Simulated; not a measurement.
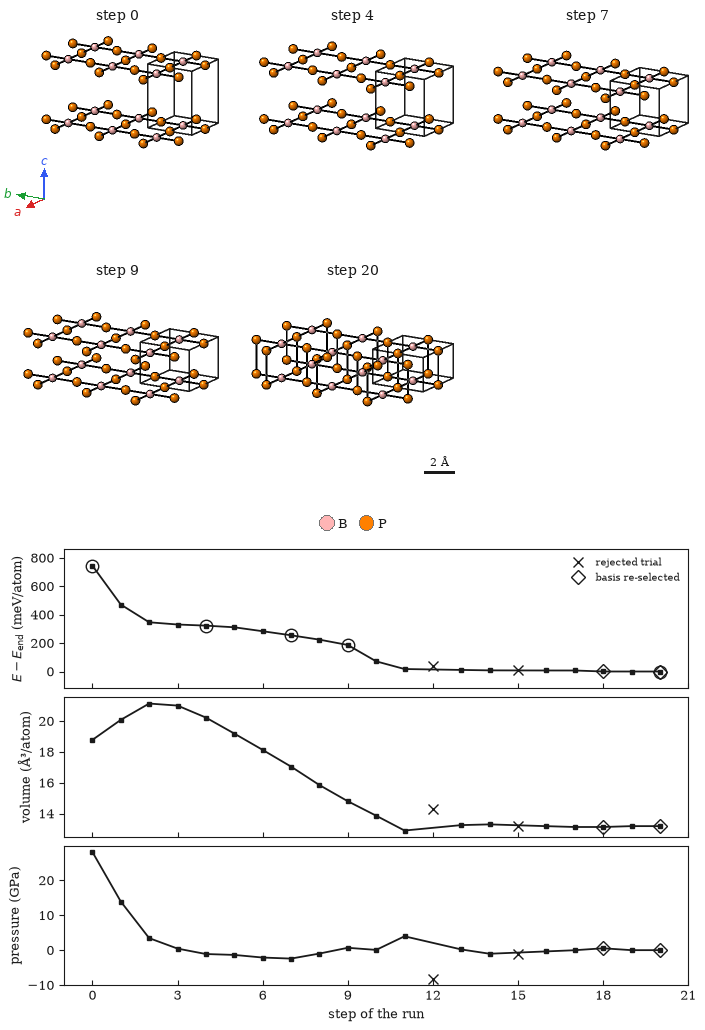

Frames of a relaxation of crystalline BP$_{2}$ (a generated structure, set up in P4/mmm) (coarse preliminary run), marked on the history of the run. Style: ball-and-stick. Shown: the cell of the calculation, repeated 2 × 3 × 1 with one cell outlined, from a free direction.

All numbers below come from DFT PBE, scalar-relativistic, plane waves, PAW.

Input file:
```yaml
crystal:
  lattice:
    - [3.52226341, 0.0, 0.0]
    - [0.0, 3.52226341, 0.0]
    - [0.0, 0.0, 4.54101078]
  atoms:
    - { symbol: B, position: [0.5, 0.5, 0.0] }
    - { symbol: P, position: [0.0, 0.5, 0.0] }
    - { symbol: P, position: [0.5, 0.0, 0.0] }
basis:
  ecutwfc: 420
kpoints:
  mp_grid: { grid: [6, 6, 4] }
hamiltonian:
  xc: pbe
scf:
  occupations: { method: gaussian, width: 0.1 }
  lower_state_search: "off"
output:
  forces: true
  stress: true
  eigenvalues: true
relax:
  adjacent_minimum: "off"
  f_tol: 0.04
  max_steps: 70
  cell: { stress_tol: 0.4 }
```

Launched with:
```bash
dft run input.yaml --threads 1 --pin off --max-ram 2048MiB --backend cpu --events-out ev --progress --plain --runs-dir out
```

**Describe the path.**

No atom moves by more than 0.005 Å relative to the cell. Cell: a = b 3.522 → 4.033 Å (+14.5 %), c 4.541 → 2.432 Å (−46.4 %). Volume −29.8 %. Some distances before and after: P2–P2 4.541 → 2.432 Å, P2–P3 2.491 → 2.851 Å, B1–P2 1.761 → 2.016 Å. The space group stays P4/mmm (No. 123). Over 16 accepted moves (20 points after the start) the energy falls by 745 meV per atom. All forces vanish by symmetry, so only the cell relaxes. Pressure: 28.13 GPa at the start and 0.01 GPa at the end. The line search rejected the trial steps at points 12, 15 of the run, counted from 0. The SCF was repeated twice at an unchanged geometry on a basis and grid sized afresh for the cell, which shifted the energy by 7.0 meV per atom at most. Energy changes below include the shifts from bases selected anew. From step 0 to 4: volume +7.7 %, energy −422 meV per atom. From step 4 to 7: volume −15.7 %, energy −68.0 meV per atom. From step 7 to 9: volume −13.2 %, energy −68.2 meV per atom. From step 9 to 20: volume −10.9 %, energy −187 meV per atom.

| step | E − E(0), meV/atom | pressure, GPa | volume, Å³/atom | note |
| --- | --- | --- | --- | --- |
| 0 | 0.00 | 28.13 | 18.779 |  |
| 1 | -273.60 | 13.94 | 20.079 |  |
| 2 | -398.43 | 3.45 | 21.138 |  |
| 3 | -414.15 | 0.45 | 21.006 |  |
| 4 | -422.04 | -1.10 | 20.228 |  |
| 5 | -433.69 | -1.36 | 19.192 |  |
| 6 | -461.42 | -2.11 | 18.132 |  |
| 7 | -490.00 | -2.41 | 17.048 |  |
| 8 | -520.66 | -0.97 | 15.850 |  |
| 9 | -558.18 | 0.68 | 14.801 |  |
| 10 | -673.38 | 0.08 | 13.862 |  |
| 11 | -727.54 | 3.98 | 12.899 |  |
| 12 | -706.18 | -8.25 | 14.295 | rejected |
| 13 | -733.94 | 0.21 | 13.251 |  |
| 14 | -736.95 | -1.02 | 13.298 |  |
| 15 | -735.86 | -0.97 | 13.187 | rejected |
| 16 | -737.80 | -0.35 | 13.183 |  |
| 17 | -737.91 | -0.01 | 13.128 |  |
| 18 | -744.90 | 0.54 | 13.128 | same geometry, new basis |
| 19 | -745.03 | 0.00 | 13.185 |  |
| 20 | -745.05 | 0.01 | 13.185 | same geometry, new basis |

Time and hardware: the PBE cell relaxation behind this (3 atoms in its input) needed 25 s of wall time on one thread of Arm Neoverse V2, with a peak memory of 0.3 GiB. The host was shared, and the program was a development build.
